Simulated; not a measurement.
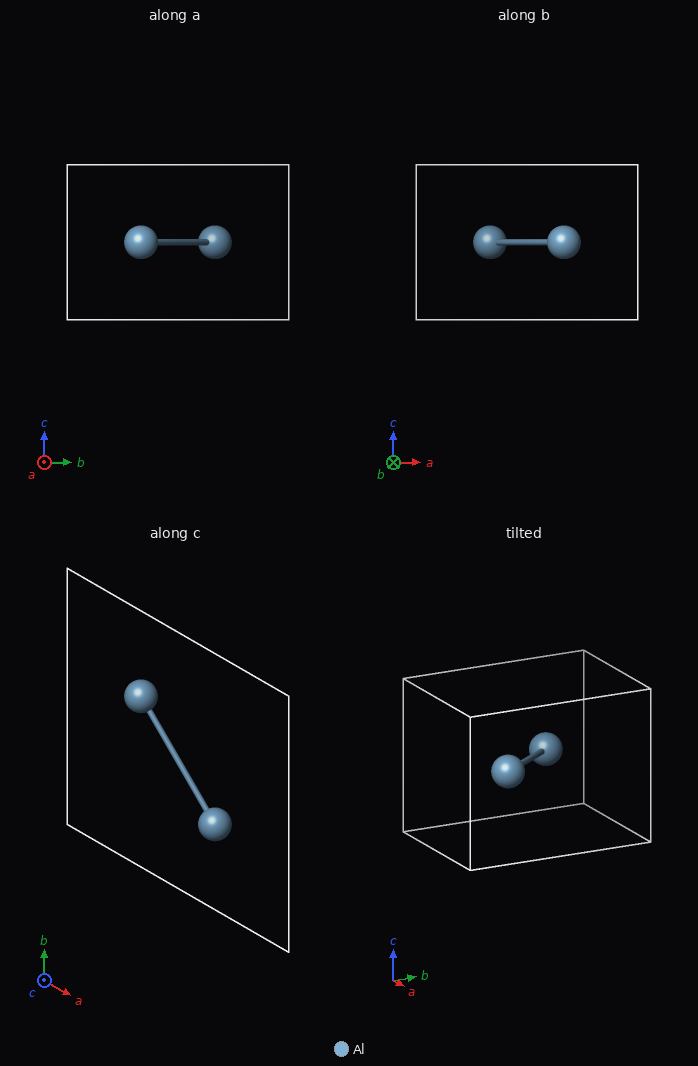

A ball-and-stick rendering, viewed along the a axis, along the b axis, along the c axis and slightly off an axis. The lines enclose the conventional unit cell; boundary atoms appear with their images.

Lattice parameters: a = 4.5467 Å, b = 4.5467 Å, c = 2.7539 Å, α = 90.000°, β = 90.000°, γ = 120.000°.

Express the structure as a CIF in P1 with every atom of the cell.

Answer.
```cif
data_structure
_symmetry_space_group_name_H-M 'P 1'
_symmetry_Int_Tables_number 1
_cell_length_a 4.5467
_cell_length_b 4.5467
_cell_length_c 2.7539
_cell_angle_alpha 90.000
_cell_angle_beta 90.000
_cell_angle_gamma 120.000
_cell_volume 49.30
loop_
_atom_site_label
_atom_site_type_symbol
_atom_site_fract_x
_atom_site_fract_y
_atom_site_fract_z
_atom_site_occupancy
Al1 Al 0.3333 0.6667 0.5000 1
Al2 Al 0.6667 0.3333 0.5000 1
```

The model was built from a random cell made by a generator, so it need not be a real form of the element. Earlier steps of the study may have refined or changed the cell and positions. It went into a calculation with the program.

Timing: the PBE single point behind this (2 atoms in its input) took 19 s (wall time) on one thread of Intel Xeon Platinum 8488C (Sapphire Rapids), with a peak memory of 0.53 GiB. The host was shared, so the time is rough. The program was a development build.
